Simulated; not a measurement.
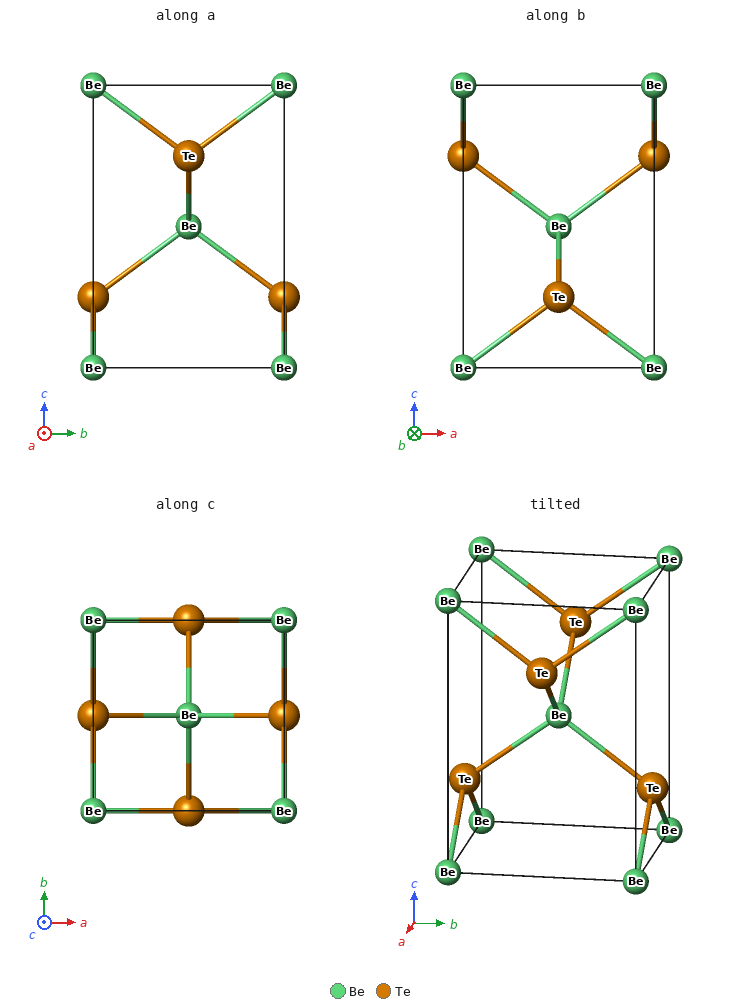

A ball-and-stick rendering, viewed along the a axis, along the b axis, along the c axis and slightly off an axis. The frame is the conventional unit cell; atoms at its boundary are shown with their periodic copies.

Lattice parameters: a = 3.8963 Å, b = 3.8963 Å, c = 5.7656 Å, α = 90.000°, β = 90.000°, γ = 90.000°.

**From the views, write a CIF with its space group and independent sites.**

```cif
data_structure
_symmetry_space_group_name_H-M 'I -4 m 2'
_symmetry_Int_Tables_number 119
_cell_length_a 3.8963
_cell_length_b 3.8963
_cell_length_c 5.7656
_cell_angle_alpha 90.000
_cell_angle_beta 90.000
_cell_angle_gamma 90.000
_cell_volume 87.53
loop_
_atom_site_label
_atom_site_type_symbol
_atom_site_symmetry_multiplicity
_atom_site_Wyckoff_symbol
_atom_site_fract_x
_atom_site_fract_y
_atom_site_fract_z
_atom_site_occupancy
Be1 Be 2 a 0.0000 0.0000 0.0000 1
Te1 Te 2 d 0.5000 0.0000 0.2500 1
```

It goes back to a structure type filled with these elements by a generator (whether the compound takes this form wasn't checked). The cell was then strained or its atoms displaced on purpose. An electronic-structure calculation with the program was run on it.

Timing: the r2SCAN single point behind this (2 atoms in its input) needed 1.6 s (wall time) on 4 threads (processor not recorded). Command: `dft run input.yaml --threads 4 --pin off --max-ram 3686MiB --backend cpu --events-out ev --progress --plain --runs-dir out`. The program was a development build.
